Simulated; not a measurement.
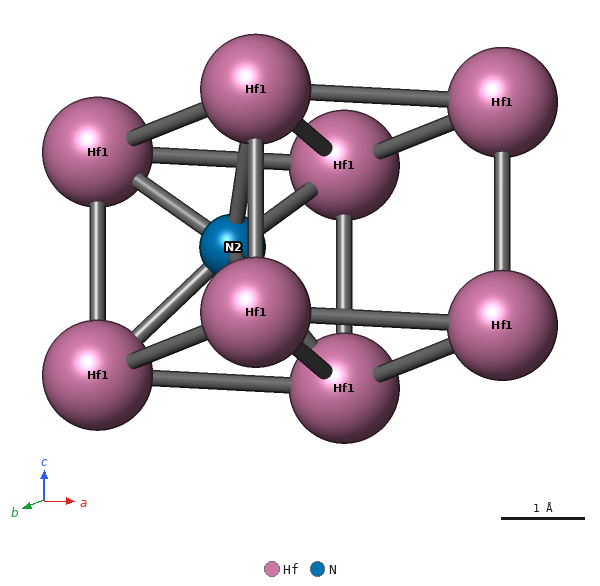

Figure 1. The structure as given in the input (ball-and-stick view of the cell of the calculation, seen at an oblique angle; atoms are numbered from 1 in the order of the input).

## Two runs on HfN

System: HfN (2 atoms in the cell).
Method of the first run: DFT, PBE, all-electron LAPW, scalar-relativistic, no spin polarisation.

Text and figures count atoms from 1; the logs count them from 0 in places.

### Input, the first run
```yaml
crystal:
  lattice:
    - [3.0329160064, 0.0, 0.0]
    - [-1.5164580032, 2.6265823091, 0.0]
    - [0.0, 0.0, 2.8611404125]
  atoms:
    - { symbol: Hf, position: [0.0, 0.0, 0.0] }
    - { symbol: "N", position: [0.3333333333, 0.6666666667, 0.5] }
kpoints:
  mp_grid: { grid: [16, 16, 14] }
scf:
  occupations: { method: fermi_dirac, width: 0.1 }
hamiltonian:
  xc: pbe
  pseudopotentials: { kind: all_electron, lapw: { basis_error: 0.001 } }
output:
  forces: true
  stress: true
  eigenvalues: true
  populations: true
```

Command:
```bash
dft run input.yaml --threads 1 --pin off --max-ram 2048MiB --backend cpu --events-out ev --progress --plain --runs-dir out
```

Hardware: 1 thread of Intel Xeon (Sapphire Rapids), 64 GiB of memory available, shared host.

### Output, shortened to warnings, some set-up lines, iterations and results (the first run)
```
Basis set: ecut = 341.7778523917323 eV, 327 PW (Γ), exchange–correlation at level 2
Symmetry: 12 space group operations
k-points: 240 of 3584 (time reversal used)
Initial density: superposition of atomic densities (chi_scale 0.1, normalization cell, long waves kept (reshape's long-wave potential 0.00 eV rms))
[...]
SCF iter   1: F=—  HF=-411744.804136 eV  |F-HF|=—  |Δ(HF+E_count)|=         —  Δρ=1.24e-1  dr2=4.58e0  ethr=9.36e-3  ⟨swp⟩=2.0  Hψ=44753  notcnv=0
SCF iter   2: F=—  HF=-411742.983521 eV  |F-HF|=—  |Δ(HF+E_count)|=    1.82e0  Δρ=2.93e-2  dr2=2.57e-1  ethr=5.24e-4  ⟨swp⟩=2.0  Hψ=35544  notcnv=0
SCF iter   3: F=—  HF=-411742.904022 eV  |F-HF|=—  |Δ(HF+E_count)|=   7.95e-2  Δρ=1.22e-2  dr2=2.95e-2  ethr=5.24e-4  ⟨swp⟩=2.0  Hψ=22232  notcnv=0
SCF iter   4: F=—  HF=-411742.910943 eV  |F-HF|=—  |Δ(HF+E_count)|=         —  Δρ=3.41e-3  dr2=2.13e-3  ethr=6.02e-5  ⟨swp⟩=2.6  Hψ=21847  notcnv=0
SCF iter   5: F=—  HF=-411742.891931 eV  |F-HF|=—  |Δ(HF+E_count)|=   1.90e-2  Δρ=1.71e-3  dr2=5.21e-4  ethr=4.35e-6  ⟨swp⟩=3.0  Hψ=21913  notcnv=0
SCF iter   6: F=—  HF=-411742.892090 eV  |F-HF|=—  |Δ(HF+E_count)|=   1.59e-4  Δρ=2.10e-4  dr2=7.93e-6  ethr=1.06e-6  ⟨swp⟩=2.0  Hψ=21590  notcnv=0
SCF iter   7: F=—  HF=-411742.892093 eV  |F-HF|=—  |Δ(HF+E_count)|=   2.69e-6  Δρ=3.05e-5  dr2=1.78e-7  ethr=1.62e-8  ⟨swp⟩=2.7  Hψ=21872  notcnv=0
SCF iter   8: F=-411742.892093 eV  HF=-411742.892093 eV  |F-HF|=1.11e-9  |Δ(HF+E_count)|=   1.01e-7  Δρ=3.47e-6  dr2=2.04e-9  ethr=3.63e-10  ⟨swp⟩=2.9  Hψ=22040  notcnv=0
SCF 1 converged in 8 iterations: F = -411742.892093 eV  dr2 = 2.04e-9
SCF converged after 8 iterations
Free energy (F): -411742.892093 eV
Harris-Foulkes:  -411742.892093 eV  (|F-HF|=1.11e-9)
Internal energy: -411742.847589 eV  (E = F + TS)
E sigma→0 (E₀):  -411742.869841 eV
Entropy (-TS):   -0.044504 eV (-22.252 meV/atom)
Fermi energy:    23.403090 eV
--- Per-component energies (eV) ---
  E_band       = -4377.981543
  E_kinetic    = 457974.086601
  E_xc         = -8606.024081
  E_electrostatic = -861110.910109  (all electrons and nuclei)
  E_smearing   = -0.044504  (= −TS)
  E_closure    = 0.000000  (closes the sum)
  E_atoms      = -411724.663545  (free atoms, spherical and without spin; not in F)
  Σ components = -411742.892093   (vs F -411742.892093, Δ=0.00e0)
  Basis errors (estimates in eV, not in F): energy 3.4e-4 per atom: plane waves 3.0e-4 (1.6e-4 summed), levels above the bands 2.2e-50, relativity 6.8e-8, radial functions 4.5e-5, core shells 4.7e-7; eigenvalues (radial functions only) 9.9e-6; not estimated: angular momenta, meshes, grids; target …
--- Forces (eV/Å), atoms counted from 1 ---
  atom   1  Hf     0.00000000    -0.00000000     0.00000000
  atom   2  N     -0.00000000     0.00000000     0.00000000
  max |Σ_I F_I| component: 6.01e-17 eV/Å
--- Stress (GPa, compression-positive) ---
       16.484927       0.000000       0.000000
       -0.000000      16.484927       0.000000
        0.000000       0.000000      16.510300
  P = ⅓ Tr σ = 16.4934 GPa (164.934 kbar)
--- Löwdin populations: 2 sites ---
  site symbol       q [e]
     0     Hf     71.2972
     1      N      7.6502
  spilling = 0.000666 (of n_electrons = 79.000000)
```

The input of the second run differs as follows (lines with − go, lines with + come):
```diff
-    - [3.0329160064, 0.0, 0.0]
-    - [-1.5164580032, 2.6265823091, 0.0]
-    - [0.0, 0.0, 2.8611404125]
+    - [2.9610566207, 0.0, 0.0]
+    - [-1.4805283104, 2.5643502556, 0.0]
+    - [0.0, 0.0, 2.8100971372]
```

What does this change do to the results?

With the same functional and potentials, the second run lies 123.0 meV per atom higher. The pressure goes from 16.49 to 38.85 GPa. The volume per atom goes from 11.40 to 10.67 Å³. The SCF takes 7 iterations against 8.

### Output, shortened to warnings, some set-up lines, iterations and results (the second run)
```
Basis set: ecut = 358.78675865635296 eV, 327 PW (Γ), exchange–correlation at level 2
Symmetry: 12 space group operations
k-points: 240 of 3584 (time reversal used)
Initial density: superposition of atomic densities (chi_scale 0.1, normalization cell, long waves kept (reshape's long-wave potential 0.00 eV rms))
[...]
SCF iter   1: F=—  HF=-411744.592632 eV  |F-HF|=—  |Δ(HF+E_count)|=         —  Δρ=1.31e-1  dr2=4.59e0  ethr=9.37e-3  ⟨swp⟩=2.0  Hψ=45072  notcnv=0
SCF iter   2: F=—  HF=-411742.738761 eV  |F-HF|=—  |Δ(HF+E_count)|=    1.85e0  Δρ=3.23e-2  dr2=2.93e-1  ethr=5.99e-4  ⟨swp⟩=2.0  Hψ=35563  notcnv=0
SCF iter   3: F=—  HF=-411742.658556 eV  |F-HF|=—  |Δ(HF+E_count)|=         —  Δρ=1.25e-2  dr2=2.66e-2  ethr=5.99e-4  ⟨swp⟩=2.0  Hψ=22631  notcnv=0
SCF iter   4: F=—  HF=-411742.664173 eV  |F-HF|=—  |Δ(HF+E_count)|=   5.62e-3  Δρ=4.04e-3  dr2=2.65e-3  ethr=5.43e-5  ⟨swp⟩=2.4  Hψ=21697  notcnv=0
SCF iter   5: F=—  HF=-411742.645954 eV  |F-HF|=—  |Δ(HF+E_count)|=   1.82e-2  Δρ=1.81e-3  dr2=5.21e-4  ethr=5.40e-6  ⟨swp⟩=2.9  Hψ=21839  notcnv=0
SCF iter   6: F=—  HF=-411742.646105 eV  |F-HF|=—  |Δ(HF+E_count)|=   1.51e-4  Δρ=2.23e-4  dr2=8.56e-6  ethr=1.06e-6  ⟨swp⟩=2.0  Hψ=21584  notcnv=0
SCF iter   7: F=-411742.646107 eV  HF=-411742.646107 eV  |F-HF|=9.77e-8  |Δ(HF+E_count)|=   1.67e-6  Δρ=2.77e-5  dr2=9.49e-8  ethr=1.75e-8  ⟨swp⟩=2.6  Hψ=21761  notcnv=0
SCF 1 converged in 7 iterations: F = -411742.646107 eV  dr2 = 9.49e-8
SCF converged after 7 iterations
Free energy (F): -411742.646107 eV
Harris-Foulkes:  -411742.646107 eV  (|F-HF|=9.77e-8)
Internal energy: -411742.605216 eV  (E = F + TS)
E sigma→0 (E₀):  -411742.625662 eV
Entropy (-TS):   -0.040891 eV (-20.445 meV/atom)
Fermi energy:    25.094257 eV
--- Per-component energies (eV) ---
  E_band       = -4288.569402
  E_kinetic    = 457982.455133
  E_xc         = -8607.808673
  E_electrostatic = -861117.251677  (all electrons and nuclei)
  E_smearing   = -0.040891  (= −TS)
  E_closure    = 0.000000  (closes the sum)
  E_atoms      = -411724.663545  (free atoms, spherical and without spin; not in F)
  Σ components = -411742.646107   (vs F -411742.646107, Δ=0.00e0)
  Basis errors (estimates in eV, not in F): energy 3.4e-4 per atom: plane waves 3.0e-4 (1.7e-4 summed), levels above the bands 3.0e-53, relativity 6.5e-8, radial functions 4.3e-5, core shells 8.2e-7; eigenvalues (radial functions only) 1.3e-5; not estimated: angular momenta, meshes, grids; target …
--- Forces (eV/Å), atoms counted from 1 ---
  atom   1  Hf    -0.00000000     0.00000000     0.00000000
  atom   2  N      0.00000000    -0.00000000     0.00000000
  max |Σ_I F_I| component: 1.06e-16 eV/Å
--- Stress (GPa, compression-positive) ---
       38.856628      -0.000000       0.000000
       -0.000000      38.856628       0.000000
        0.000000       0.000000      38.838874
  P = ⅓ Tr σ = 38.8507 GPa (388.507 kbar)
--- Löwdin populations: 2 sites ---
  site symbol       q [e]
     0     Hf     71.3358
     1      N      7.6156
  spilling = 0.000615 (of n_electrons = 79.000000)
```

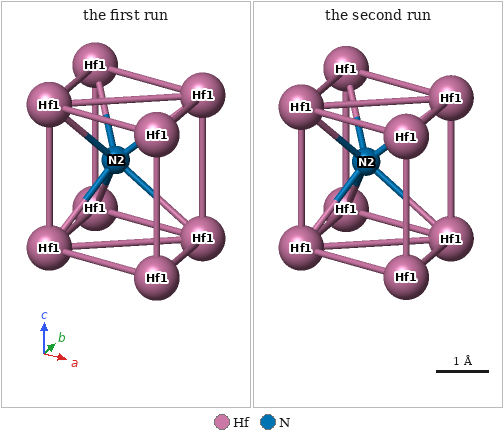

Figure 2. The two input geometries at one scale (ball-and-stick view of the cell of the calculation, seen slightly off an axis). The atoms keep their places relative to the cell (all moves are under 0.005 Å). The volume changes by −6.4 %, with a = b 3.033 → 2.961 Å (−2.4 %), c 2.861 → 2.810 Å (−1.8 %). Among the contacts that change: Hf1–Hf1 3.033 → 2.961 Å, Hf1–N2 2.261 → 2.213 Å.

### The two runs side by side

| quantity | the first run | the second run |
| --- | --- | --- |
| outcome | converged | converged |
| free energy per atom (eV) | −205871.4460 | −205871.3231 |
| energy per atom, smearing taken to zero (eV) | −205871.4349 | −205871.3128 |
| pressure (GPa) | 16.49 | 38.85 |
| volume per atom (Å³) | 11.40 | 10.67 |
| largest force (eV/Å) | 0.000 | 0.000 |
| SCF iterations | 8 | 7 |
| irreducible k-points | 240 | 240 |
| plane waves at Γ | 327 | 327 |
| wall time (shared host) | 60 s | 56 s |

For both runs: Spin–orbit coupling is left out, which matters for Hf. The cell holds an odd number of electrons but the run has no spin polarisation. For the first run: The cell is under a pressure of 16.5 GPa at this level, so it is not at its volume of zero pressure. For the second run: The cell is under a pressure of 39 GPa at this level, so it is not at its volume of zero pressure.
